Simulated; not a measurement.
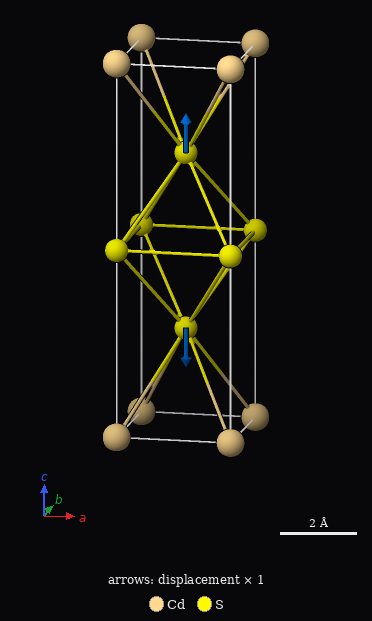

This is a relaxation of crystalline CdS3 (a generated structure, set up in P4/mmm) (coarse preliminary run). The starting structure is drawn; blue arrows show the displacements (the part carried along by the change of the cell is left out), at their true length.

A ball-and-stick model of the cell of the calculation, seen slightly off an axis.

These are results of an electronic-structure code, DFT PBE, scalar-relativistic, plane waves, PAW, not measurements. (plane-wave cutoff 420 eV; k-point mesh 6 × 6 × 2; occupations gaussian; smearing width 0.1 eV; no spin polarisation; cell and atoms relaxed; force threshold 0.04 eV/Å; at most 70 steps)

Which element moves most?

Sulfur: up to 1.12 Å, against 0.00 Å for cadmium.

What did the optimiser do to the structure, and how much energy did it gain?

The largest moves relative to the cell, 1.12 Å, are those of S atoms. Cd stays in place. The volume changes by −1.6 %, with a = b 3.072 → 2.849 Å (−7.2 %), c 10.111 → 11.564 Å (+14.4 %). Near-neighbour distances that change, for instance: S–S 3.214 → 4.323 Å, Cd–S 3.455 → 2.809 Å, Cd–Cd 3.072 → 2.849 Å, S–S 3.072 → 2.849 Å. The space group stays P4/mmm (No. 123). After 10 accepted moves (12 points after the start) the energy has fallen by 398 meV per atom. The largest force component goes from 0.23 to 0.0029 eV/Å. Pressure: −9.66 GPa at the start and 0.05 GPa at the end. The line search rejected the trial step at point 5 of the run, counted from 0. The SCF was repeated once at an unchanged geometry on a basis and grid sized afresh for the cell, which shifted the energy by 0.6 meV per atom at most. Cost: 71 s on 1 thread of Arm Neoverse N1, with other jobs on the host, peak memory 0.36 GiB.
